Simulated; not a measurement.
WS₂: single-point calculation (part 1 of 3)

- system: WS₂ (R-3m, 6 atoms in the cell)
- method: DFT PBE+U, scalar-relativistic, plane waves, PAW, Ueff = 7 eV on W atom 1 d; Ueff = 7 eV on W atom 4 d, spin-polarised

The structure was built on a prototype by a generator; it need not be a known phase. It belongs to a series of runs on one base structure; here: random orbitals: random, high filling. Figures and captions count atoms from 1; the log counts them from 0 in places.

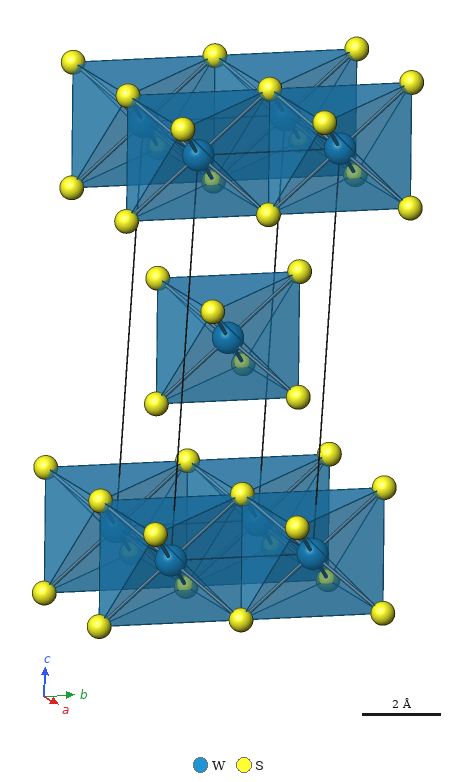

Fig. 1: The structure (polyhedral view of the reduced cell, seen slightly off an axis; polyhedra are completed across the faces of the cell). An atom can appear more than once, as a periodic image.

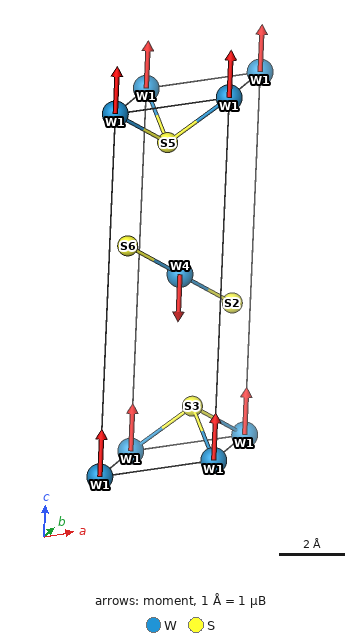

Fig. 2: Magnetic moments of the sites as red arrows (ball-and-stick view of the reduced cell, seen slightly off an axis; atoms are numbered from 1 in the order of the input); small moments hardly show. The run is collinear, so the axis drawn is arbitrary. Site moments: W1 (1.51 μB); W4 (−1.51 μB); S3 (−0.07 μB); S6 (0.07 μB); S5 (−0.07 μB); S2 (0.07 μB). They are counted near the atoms and needn't add up to the moment of the cell.

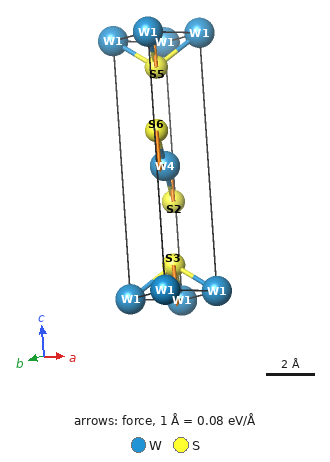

Fig. 3: Forces on the atoms as orange arrows (ball-and-stick view of the reduced cell, seen at an oblique angle; atoms are numbered from 1 in the order of the input). The largest act on all 4 S atoms (0.14 eV/Å). The geometry is not a stationary point of this energy.

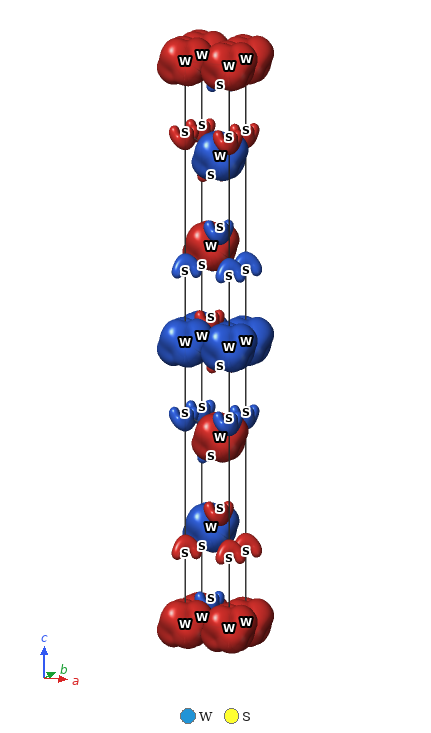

Fig. 4: Isosurfaces of the spin density at +0.02 (red) and −0.02 e/Å³ (blue), seen slightly off an axis. Sticks mark near contacts. The outline is the cell set on symmetry axes of the magnetic structure. The cell of the calculation (6 atoms) carries 0.0 μB net. The fields are those of the smooth PAW valence density.

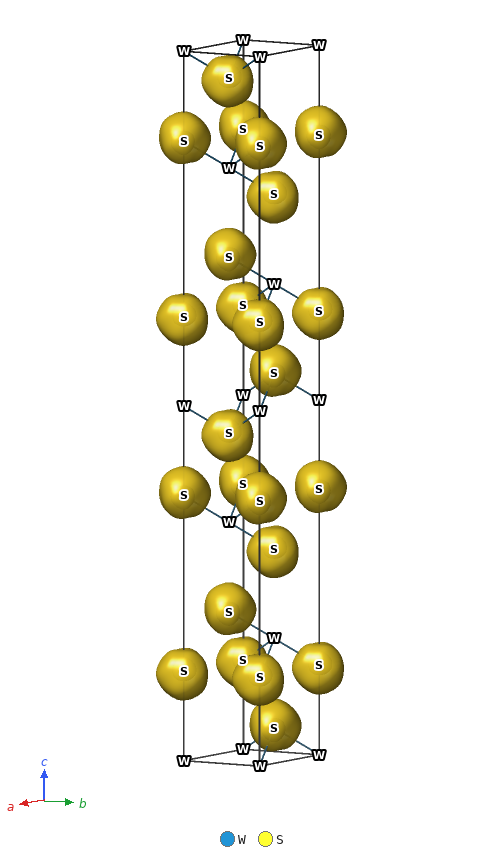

Fig. 5: Isosurface of the electron localisation function at 0.7 (yellow), seen at an oblique angle. Core shells and regions of very low density are left out. Sticks mark near contacts. The outline is the cell set on symmetry axes of the magnetic structure. Values along some short contacts: W–S (2.53 Å): the ELF is about 0.50 at the midpoint.

These pictures come from the run below.

Input file:
```yaml
crystal:
  lattice:
    - [1.84393583, -1.06459685, 11.14982496]
    - [-1.84393583, -1.06459685, 11.14982496]
    - [0.0, -4.2583874, 11.14982496]
  atoms:
    - { symbol: W, position: [0.0, 0.0, 0.0], spin: 2.0 }
    - { symbol: S, position: [0.252, 0.252, 0.874] }
    - { symbol: S, position: [0.748, 0.748, 0.626] }
    - { symbol: W, position: [0.0, 0.0, 0.5], spin: -2.0 }
    - { symbol: S, position: [0.252, 0.252, 0.374] }
    - { symbol: S, position: [0.748, 0.748, 0.126] }
basis:
  ecutwfc: 420
  ecutrho_ratio: 4
kpoints:
  mp_grid: { grid: [6, 6, 6] }
hamiltonian:
  xc: pbe
  hubbard:
    sites:
      - { site: 0, l: d, u_eff: 7.0, starting_ns: [{ spin: up, occupation_matrix: s0up }, { spin: down, occupation_matrix: s0down }] }
      - { site: 3, l: d, u_eff: 7.0, starting_ns: [{ spin: up, occupation_matrix: s3up }, { spin: down, occupation_matrix: s3down }] }
    occupation_matrices:
      s0up:
        matrix:
          - [0.17848, 0.09526, -0.25394, -0.02789, 0.22605]
          - [0.09526, 0.17655, -0.01303, -0.25694, 0.22125]
          - [-0.25394, -0.01303, 0.62324, -0.29304, -0.24218]
          - [-0.02789, -0.25694, -0.29304, 0.60589, -0.24629]
          - [0.22605, 0.22125, -0.24218, -0.24629, 0.41585]
      s0down:
        matrix:
          - [0.02, 0.0, 0.0, 0.0, 0.0]
          - [0.0, 0.02, 0.0, 0.0, 0.0]
          - [0.0, 0.0, 0.02, 0.0, 0.0]
          - [0.0, 0.0, 0.0, 0.02, 0.0]
          - [0.0, 0.0, 0.0, 0.0, 0.02]
      s3up:
        matrix:
          - [0.02, 0.0, 0.0, 0.0, 0.0]
          - [0.0, 0.02, 0.0, 0.0, 0.0]
          - [0.0, 0.0, 0.02, 0.0, 0.0]
          - [0.0, 0.0, 0.0, 0.02, 0.0]
          - [0.0, 0.0, 0.0, 0.0, 0.02]
      s3down:
        matrix:
          - [0.17848, 0.09526, -0.25394, -0.02789, 0.22605]
          - [0.09526, 0.17655, -0.01303, -0.25694, 0.22125]
          - [-0.25394, -0.01303, 0.62324, -0.29304, -0.24218]
          - [-0.02789, -0.25694, -0.29304, 0.60589, -0.24629]
          - [0.22605, 0.22125, -0.24218, -0.24629, 0.41585]
    ns_hold: { iters: 12 }
scf:
  occupations: { method: gaussian, width: 0.05 }
  lower_state_search: "off"
  max_iter: 150
output:
  forces: true
  stress: true
  eigenvalues: true
  populations: true
  hubbard: { sites: [{ site: 0, l: d }, { site: 3, l: d }] }
  write_density: true
  write_potential: true
  elf: true
  volumetric_format: npy
magnetization:
  spin_polarized: true
```

Launched with:
```bash
dft run input.yaml --threads 4 --pin off --max-ram 6144MiB --backend cpu --events-out ev --progress --plain --runs-dir out
```

Output:
```
Warning: crystal.symmetry: narrowed to the stabiliser of the occupation matrices — unitary ops 12 → 2, anti-unitary 12 → 2; lowered by the specified shells (site 0, l: d), (site 3, l: d); largest admitted image defect 2.2e-16, smallest excluded 3.6e-1 — at a splitting's scale: the group the occupation matrices' own texture admits
W: projections on atomic orbitals take those of the free atom [Kr 4d10 4f14] 5s2 5p6 5d4 6s2, of charge +0.00 (hamiltonian.pseudopotentials.projection_atoms); the dataset's partial waves leave at most 6.5e-5 of an orbital's norm unspanned inside its sphere
S: projections on atomic orbitals take those of the free atom [Ne] 3s2 3p4, of charge +0.00 (hamiltonian.pseudopotentials.projection_atoms); the dataset's partial waves leave at most 1.6e-7 of an orbital's norm unspanned inside its sphere
Engine: dft, aarch64-unknown-linux-gnu
Pseudopotentials: kind: paw
Pseudopotential: W, paw, valence charge 14, recommended cutoff 420 eV (normal), W.paw
Pseudopotential: S, paw, valence charge 6, recommended cutoff 420 eV (normal), S.paw
Functional definition: PBE
  parameter kappa = 0.804
  parameter beta = 0.06672455060314922
  exchange = pbe_x(kappa = kappa, mu = beta*pi^2/3)
  correlation = pbe_c(beta = beta)
Crystal: 6 atoms, lattice volume = 131.326 Å³
Basis set: ecut = 420 eV, 2581 PW (Γ), exchange–correlation on 160×160×160 points (8 copies of the dense FFT grid, shifted against one another)
Bands: 34, of which v1, the nominal top of the filled ones, is band 26 counted from 1 (25 counted from 0)
Symmetry: 2 space group operations
k-points: 112 of 216
Non-local potential: W, projectors of the file, l = 0: 3, l = 1: 2, l = 2: 2, l = 3: 1
Non-local potential: S, projectors of the file, l = 0: 2, l = 1: 2, l = 2: 2
PAW form: soft (Blöchl's): semilocal exchange-correlation on the pseudo side does not see the compensation charge
PAW one-centre angular grid: W, 590 points (default); XC on 64 Gauss nodes
PAW one-centre angular grid: S, 110 points (default); XC on 64 Gauss nodes
Initial density: superposition of atomic densities (chi_scale 0.1, normalization cell)
Starting moments: Σ|m| = 4 μB on 2 of 6 sites
Initial wavefunctions: pseudopotential atomic-orbital guess
Functional: x = pbe(κ = 0.804, μ = 0.2195149727645171), c = pbe(β = 0.06672455060314922)
```

Cost: the run behind this (6 atoms in its input) took 3.9 min on 4 threads of Arm Neoverse V2, with a peak memory of 2 GiB. The host was shared with other jobs. The program was a development build.
